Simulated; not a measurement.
A series of calculations on Ba$_{8}$Ti$_{8}$O$_{23}$Si

**1. Relaxation**

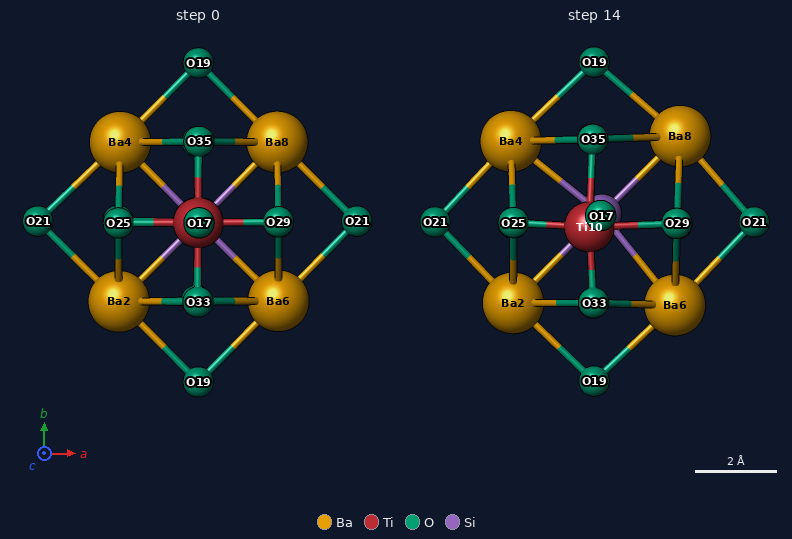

The structure of a defect cell of composition Ba8Ti8O23Si (cell charge −2) before (left) and after (right) a relaxation, at one scale.

The picture is a ball-and-stick view of the atoms within 4.2 Å of the atom that moves most (axes of the cell of the calculation (origin shifted)), seen along the c axis.

Theory: DFT, PBEsol, PAW, plane waves. Set-up: plane-wave cutoff 420 eV; k-point mesh 1 × 1 × 1; mesh shifted by (0.25, 0.25, 0.25); collinear spin; atoms relaxed in a fixed cell; force threshold 0.03 eV/Å; at most 80 steps.

> Describe what moved and what it gained.

After 14 geometry steps the energy has fallen by 2.225 eV per cell of the calculation. The largest force component goes from 7.3 to 0.03 eV/Å. The atom that moves furthest is the Si atom (0.27 Å along [1 1 0]). By element the largest moves are Si 0.27 Å, Ti 0.24 Å, O 0.23 Å, Ba 0.23 Å. The cell doesn't change. Some distances before and after: Ba–Ti 3.418 → 3.851 Å, Ba–Ti 3.476 → 3.857 Å, Ba–Si 2.804 → 3.127 Å, Ba–O 2.772 → 2.997 Å. Among the angles between lasting bonds that change: O–Ti–Si 178.9° → 156.3°, Ti–Si–Ti 178.9° → 156.8°, Ba–Si–Ba 179.3° → 167.3°. The program noted that the starting moments weren't kept. Cost: 2.5 min on 7 threads of Arm Neoverse-V2, peak memory 1.6 GiB.

Limits of the set-up: the periodic images lie only 7.9 Å apart, so the values are limited by the cell's size; the cell is charged, on a uniform background, and energies carry no finite-size correction.

**2. Relaxation**

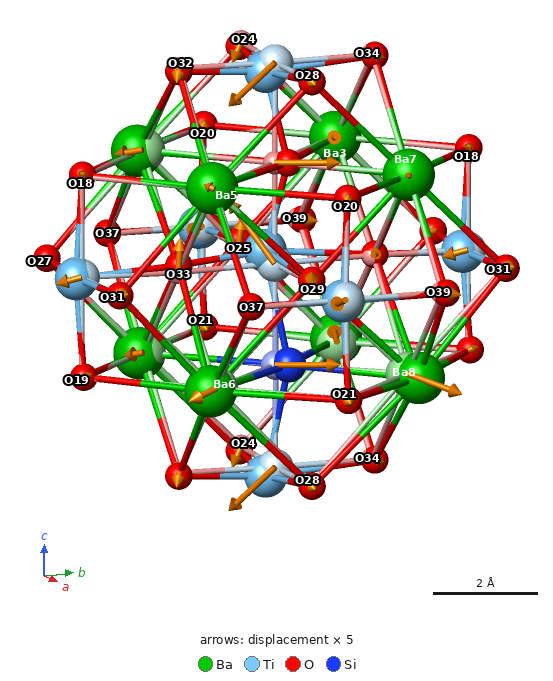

This is a relaxation of a defect cell of composition Ba8Ti8O23Si. The starting structure is drawn faded, the final one solid; orange arrows show the displacements, magnified 5 times.

A ball-and-stick model of the atoms within 5.0 Å of the atom that moves most (axes of the cell of the calculation (origin shifted)), seen slightly off an axis.

Theory: DFT, PBEsol, PAW, plane waves. Settings: plane-wave cutoff 420 eV; k-point mesh 1 × 1 × 1; mesh shifted by (0.25, 0.25, 0.25); collinear spin; atoms relaxed in a fixed cell; force threshold 0.03 eV/Å; at most 80 steps.

Question: What did the optimiser do to the structure, and how much energy did it gain?

Answer: The energy falls by 3.193 eV per cell of the calculation in 10 geometry steps. The largest force component goes from 9.8 to 0.022 eV/Å. The atom that moves furthest is a Ti atom (0.31 Å along [−2 −2 3]). Largest moves by element: Ti 0.31 Å, Si 0.27 Å, O 0.27 Å, Ba 0.25 Å. The lattice vectors keep their values. Near-neighbour distances that change, for instance: Ba–Ti 3.418 → 3.949 Å, Ba–Ti 3.476 → 3.911 Å, Ba–O 2.811 → 3.194 Å, Ba–Si 2.804 → 3.165 Å. Bond angles that change, for instance: Ti–O–Ti 178.6° → 149.8°, O–Ti–Si 179.0° → 152.0°, O–Ti–Si 178.9° → 152.7°. The run took 10 s on 1 × NVIDIA GB200 with 8 threads of Arm Neoverse-V2, peak memory 1.7 GiB.

Limits of the set-up: the periodic images lie only 7.9 Å apart, so the values are limited by the cell's size.

**3. Defect**

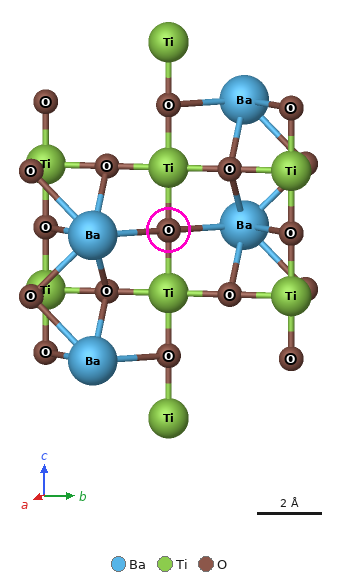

Perfect BaTiO₃. A ball-and-stick model of the atoms within 6.0 Å of one point, in a slice 3.4 Å thick across the line of sight, seen slightly off an axis.

Theory: DFT, PBEsol, PAW, plane waves. Set-up: plane-wave cutoff 420 eV; k-point mesh 1 × 1 × 1; mesh shifted by (0.25, 0.25, 0.25); collinear spin. Fermi-Dirac smearing of 0.01 eV. A uniform background neutralises the charged cell. The axes drawn are those of the host's conventional cell.

An oxygen atom is replaced by silicon at the ringed place, in charge state −2. The supercell has 40 sites, and the atoms are relaxed at the host's cell.

**Predict the relaxed surroundings of the defect.**

In the host the O atom has 2 Ti at 1.99 Å; the Si atom ends with 2 Ti at 2.21 Å. Of the host's atoms, a titanium atom moves furthest from its site, by 0.26 Å. The Si atom itself moves about 0.27 Å from where it was put, the exact value depending on how a shift of the host is counted. The cell ends without a net magnetic moment.

The relaxed defect, seen from the same direction:

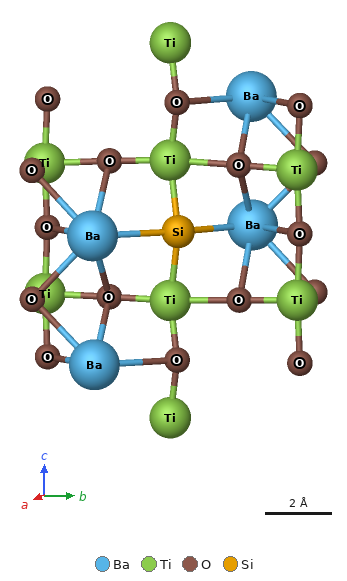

Limits of the set-up: the periodic images lie only 7.9 Å apart, so the values are limited by the cell's size; the cell is charged, on a uniform background, and energies carry no finite-size correction.
